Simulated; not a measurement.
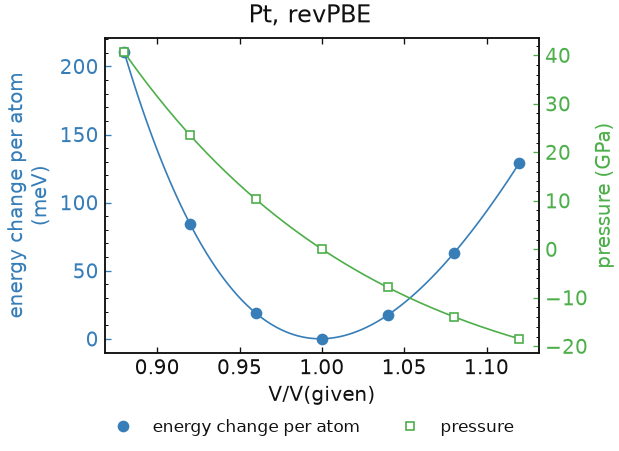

The figure shows the energy change per atom and pressure against V/V(given) for Pt, space group Im-3m (No. 229).

Cell as given: a = 2.752 Å, b = 2.752 Å, c = 2.752 Å, α = 109.47°, β = 109.47°, γ = 109.47°; 1 atom.

Method: plane-wave DFT, scalar-relativistic PAW made under PBE with cores redone for the functional, no dispersion; the given relaxed cell is scaled uniformly, energy at zero smearing counts from the unscaled cell, pressure at the given Fermi-Dirac smearing is positive in compression. Level: revPBE, no spin polarisation.

```csv
setting,value
wave cutoff,420 eV
smearing width,0.1 eV
k mesh,16×16×16
```

V(given) is 16.05 Å³/atom.

Give the values behind the plot as a table.

| V/V(given) | energy change per atom (meV) | pressure (GPa) |
| --- | --- | --- |
| 0.88 | 210 | 40.58 |
| 0.92 | 84 | 23.50 |
| 0.96 | 19 | 10.27 |
| 1.00 | 0 | 0.03 |
| 1.04 | 17 | −7.86 |
| 1.08 | 63 | −13.90 |
| 1.12 | 129 | −18.48 |

Cost: 7 timed runs behind this (revPBE equation of state) took 1.2 to 1.9 s of wall time each (median 1.5 s), on 2 threads of Intel Xeon Platinum 8259CL (Skylake/Cascade Lake). The hosts were shared, so the times are rough. The program was a development build.
